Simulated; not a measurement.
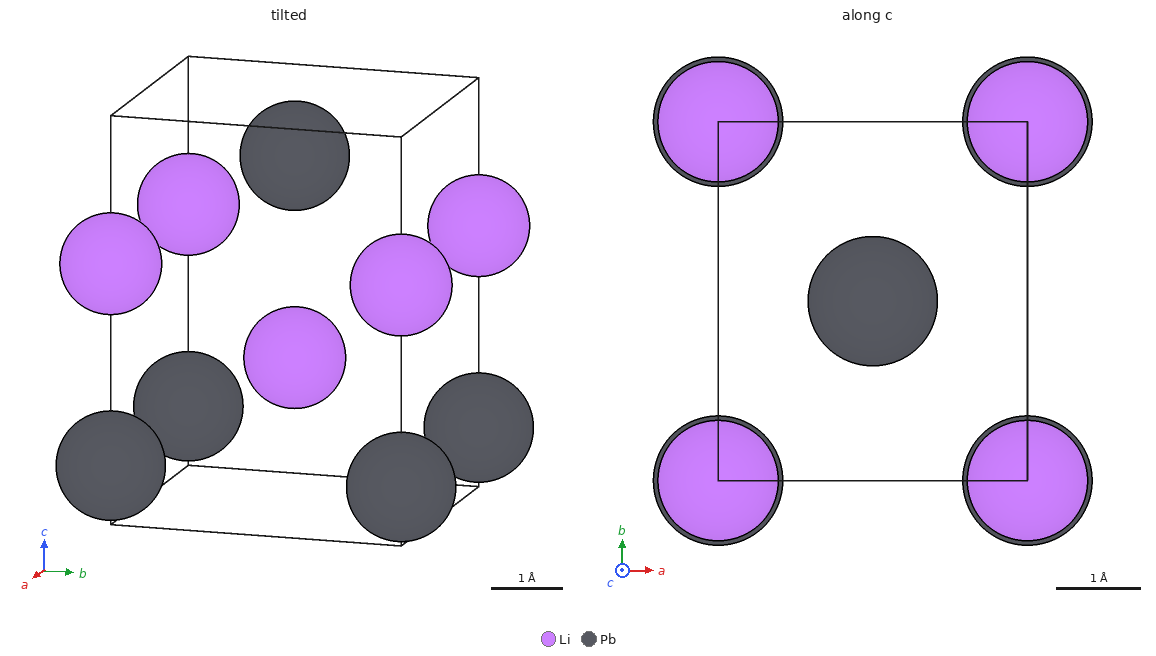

The image is a spheres-only drawing of a crystal, viewed slightly off an axis and along the c axis. The conventional unit cell is outlined; an atom on or near a face, edge or corner is repeated at each equivalent position.

LiPb, space group Pmmn (No. 59), a = 3.727 Å, b = 4.323 Å, c = 5.986 Å, α = 90.00°, β = 90.00°, γ = 90.00°. Provenance: a structure type filled with these elements by a generator (whether the compound takes this form wasn't checked). Earlier steps of the study may have refined or changed the cell and positions. It was run through an electronic-structure code as a DFT input.

This one geometry was computed with an electronic-structure code (DFT, plane waves, PAW) at three levels of theory: r2SCAN, PBE with spin-orbit coupling and PBE.

### How does the band gap change with the level of theory?

All levels give a metal.

### Collect the results in a table.

| level | cutoff (eV) | k-mesh of the run's cell | gap (eV) | pressure (GPa) |
| --- | --- | --- | --- | --- |
| r2SCAN | 500 | 12×12×8 | metal | -0.8 |
| PBE with spin-orbit coupling | 420 | 12×12×8 | metal | 0.0 |
| PBE | 420 | 12×12×8 | metal | 0.0 |

Gaps are taken on the k-mesh, the band path or extra points of each run.

Wall-clock times with 4 atoms in the input: PBE single point, 63 s; r2SCAN single point, 1.8 min; PBE single point with spin-orbit coupling, 2.5 min. They ran on one thread of Intel Xeon 6975P-C (Granite Rapids). This isn't a like-for-like benchmark. The hosts were shared, so the times are rough. The program was a development build.
